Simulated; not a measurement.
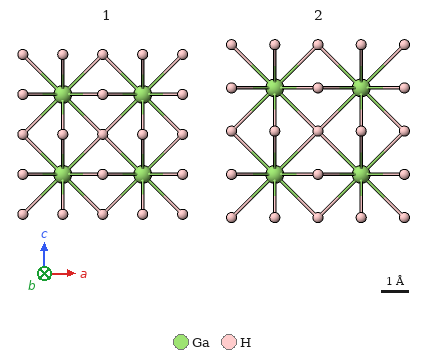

Two geometries of a crystal of GaH3 (built on the Cu3Au (L1_2)_221 type) (coarse preliminary run), drawn at one scale. One is the start of a relaxation, the other its converged end. The picture is a ball-and-stick view of the cell of the calculation, seen along the b axis.

Level of theory: DFT PBE, scalar-relativistic, plane waves, PAW. Settings: plane-wave cutoff 420 eV; k-point mesh 6 × 6 × 6; occupations gaussian; smearing width 0.1 eV; no spin polarisation; cell and atoms relaxed; force threshold 0.04 eV/Å; at most 70 steps.

Which geometry has the lower energy?

Structure 1 is the relaxed one. Case: Cu3Au (L1_2) type (Pm-3m, No. 221). The energy falls by 79.5 meV per atom in 3 accepted moves (4 points after the start). All forces vanish by symmetry, so only the cell relaxes. Pressure: −11.73 GPa at the start and −0.35 GPa at the end. At 1 point the geometry stayed and the basis and grid were re-selected for the new cell (energy shift of 1.4 meV per atom at most each time). No atom moves by more than 0.005 Å relative to the cell. The volume changes by −21.0 %, with a = b = c 3.270 → 3.023 Å (−7.6 %). Some distances before and after: Ga–H 2.312 → 2.138 Å. The space group stays Pm-3m (No. 221).

Limits of the set-up: without a dispersion correction the spacing of layers or molecules that only dispersion holds together is unreliable.

Time and hardware: the PBE cell relaxation behind this (4 atoms in its input) took 4.1 s of wall time on one thread of Intel Xeon Platinum 8488C (Sapphire Rapids), with a peak memory of 0.33 GiB. The command was `dft run input.yaml --threads 1 --pin off --max-ram 2560MiB --backend cpu --events-out ev --progress --plain --runs-dir out`. The host was shared, and the program was a development build.
